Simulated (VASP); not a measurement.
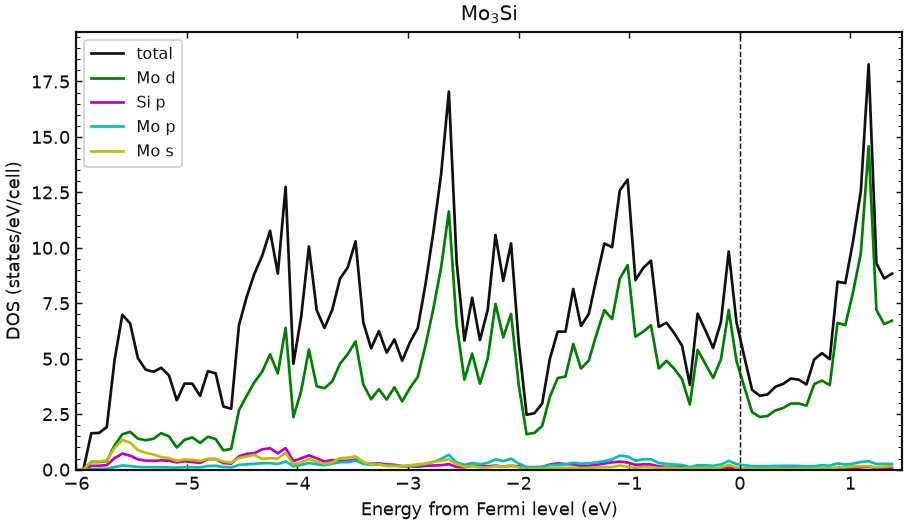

Density of states. Energies are counted from the Fermi level. The partial curves are projected inside the PAW spheres; the rest of the total lies in parts that aren't drawn and between the spheres.

System: Mo$_{3}$Si, space group P6_3/mmc (No. 194), 8 atoms in the cell.

```cif
data_structure
_symmetry_space_group_name_H-M 'P 1'
_symmetry_Int_Tables_number 1
_cell_length_a 5.4186
_cell_length_b 5.4186
_cell_length_c 4.7195
_cell_angle_alpha 90.000
_cell_angle_beta 90.000
_cell_angle_gamma 120.000
_cell_volume 120.01
loop_
_atom_site_label
_atom_site_type_symbol
_atom_site_fract_x
_atom_site_fract_y
_atom_site_fract_z
_atom_site_occupancy
Si1 Si 0.33333 0.66667 0.25000 1
Si2 Si 0.66667 0.33333 0.75000 1
Mo1 Mo 0.83257 0.66515 0.25000 1
Mo2 Mo 0.16743 0.83257 0.75000 1
Mo3 Mo 0.66515 0.83257 0.75000 1
Mo4 Mo 0.33485 0.16743 0.25000 1
Mo5 Mo 0.83257 0.16743 0.25000 1
Mo6 Mo 0.16743 0.33485 0.75000 1
```

VASP 6.6.1; PBE, VASP PAW PBE potentials, release 64 (Si, Mo_sv), no spin polarisation, no spin-orbit coupling, 6×6×6 k mesh in the self-consistent step, 520 eV cutoff, Gaussian smearing of 0.1 eV.

> Metal or insulator, and how many states lie at the Fermi level?

It is a metal. The density of states is about 6.3 per eV and cell at the Fermi level (mean within 0.1 eV) and changes fast nearby: within 0.3 eV it runs from 3.3 to 9.8 per eV and cell.

> Which states dominate at the Fermi level?

By projected weight, the states within 0.3 eV of the Fermi level are Mo d almost alone (inside the spheres).

The density of states was taken on a 9×9×9 mesh with the tetrahedron method. The cell was built by a generator and needn't be a form met in nature.

The VASP run behind this (8 atoms in its input) took 84 s of wall time on 4 MPI ranks of AMD EPYC 9R45 (Zen 5). Command: `mpirun -np 4 vasp_std > vasp.out`. The host was shared with other jobs.
